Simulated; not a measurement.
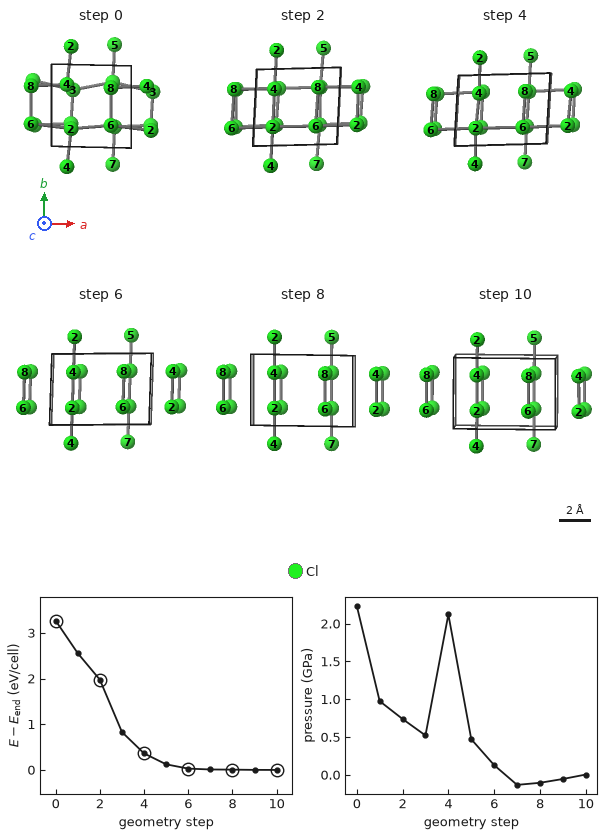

Frames of a relaxation of crystalline Cl (a generated structure, set up in P1) (coarse preliminary run), marked on the history of the run. The picture is a ball-and-stick view of the cell of the calculation, seen along the c axis.

Theory: DFT PBE, scalar-relativistic, plane waves, PAW. Settings: plane-wave cutoff 420 eV; k-point mesh 4 × 4 × 4; occupations gaussian; smearing width 0.2 eV; no spin polarisation; cell and atoms relaxed; force threshold 0.025 eV/Å; at most 60 steps.

**What happens along the run?**

The run was cut off at its time limit before the relaxation converged, so the last structure is only a point on the way. The largest move relative to the cell is that of a Cl atom, 0.29 Å roughly along +b. The drawn cell changes as follows: a 5.205 → 6.638 Å (+27.5 %), b 5.354 → 4.629 Å (−13.5 %), c 9.074 → 8.182 Å (−9.8 %), α 90.4° → 93.7°, β 91.7° → 92.9°, γ 91.3° → 90.2°; the volume changes by −0.8 %. Near-neighbour distances that change, for instance: Cl–Cl 2.346 → 3.269 Å, Cl–Cl 2.371 → 3.288 Å, Cl–Cl 3.164 → 2.313 Å, Cl–Cl 2.608 → 3.343 Å. New near contacts form: Cl–Cl (2.89 → 2.31 Å), Cl–Cl (2.90 → 2.31 Å), Cl–Cl (2.91 → 2.31 Å), Cl–Cl (3.16 → 2.31 Å). Near contacts open: Cl–Cl (2.35 → 3.27 Å), Cl–Cl (2.37 → 3.29 Å). The space group stays P1 (No. 1). Over 10 geometry steps the energy falls by 3.269 eV per cell of the calculation. The largest force component goes from 1.3 to 0.083 eV/Å. Pressure: 2.24 GPa at the start and 0.00 GPa at the end. Cost: 9.6 min on 1 thread of Arm Neoverse N1 (shared host), peak memory 0.52 GiB. From step 0 to 2: a Cl atom moves most (0.27 Å), volume −2.1 %, energy −1.292 eV per cell of the calculation. From step 2 to 4: a Cl atom moves most (0.08 Å), volume +0.5 %, energy −1.614 eV per cell of the calculation. From step 4 to 6: a Cl atom moves most (0.13 Å), volume +8.9 %, energy −0.333 eV per cell of the calculation. From step 6 to 8: a Cl atom moves most (0.06 Å), volume −0.2 %, energy −22.4 meV per cell of the calculation. From step 8 to 10: a Cl atom moves most (0.04 Å), volume −7.3 %, energy −6.6 meV per cell of the calculation.
